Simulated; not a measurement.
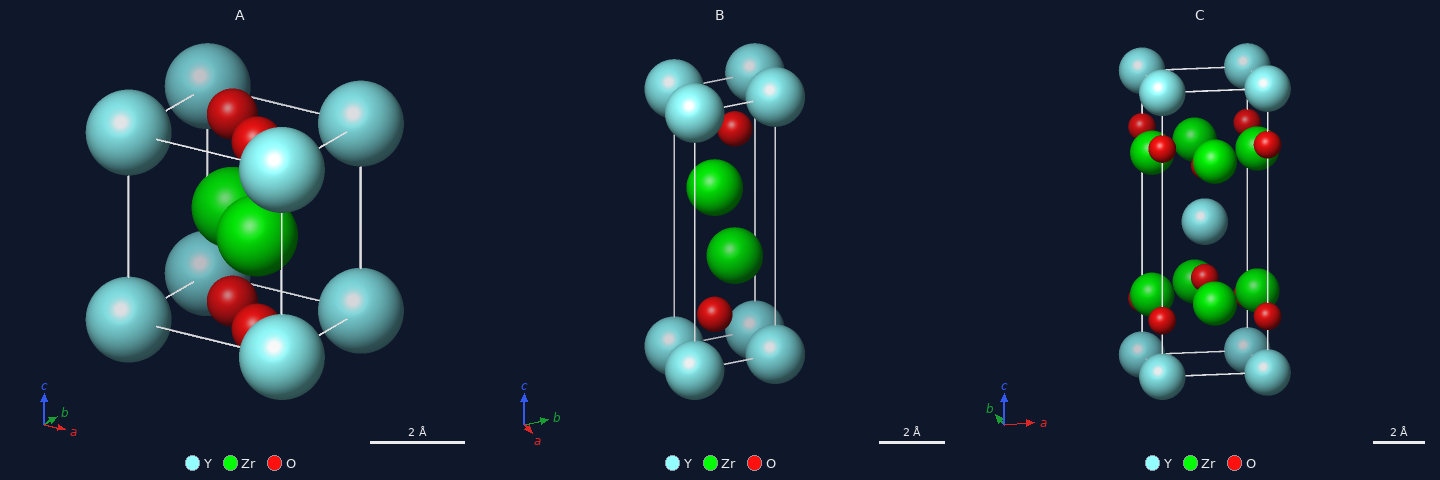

Three structures of YZr$_{2}$O$_{2}$, each relaxed to rest (conventional cells in solid outline, small ones repeated, each panel with its own scale). Method: DFT PBE, scalar-relativistic, plane waves, PAW, without spin polarisation.

Give the type and space group of each panel.

A: 5 atoms a cell on a primitive hexagonal lattice, P6/mmm; B: CaAl₂Si₂ type, P-3m1; C: ThCr₂Si₂ type, I4/mmm.

Rank them by energy, lowest first.

B, then C (+358 meV/atom) and A (+440 meV/atom), energies at zero smearing.

Collect the results in a table.

| panel | structure | E − E(lowest) (meV/atom) | volume (Å³/atom) | gap (eV) |
| --- | --- | --- | --- | --- |
| B | P-3m1 | 0 | 15.3 | metal |
| C | I4/mmm | 358 | 20.6 | metal |
| A | P6/mmm | 440 | 18.2 | metal |

Some of these may be structure types tried for this composition rather than known phases, and the most stable form need not be among them. Gaps are taken on the k-mesh, the band path or extra points of each run.

Wall times with 5 atoms in the input: PBE single point, 1.7 min; PBE cell relaxation (2 runs), 88 s to 1.9 min each. They ran on one thread of Intel Xeon at 2.7 GHz. This isn't a like-for-like benchmark. The hosts were shared with other jobs. The program was a development build.
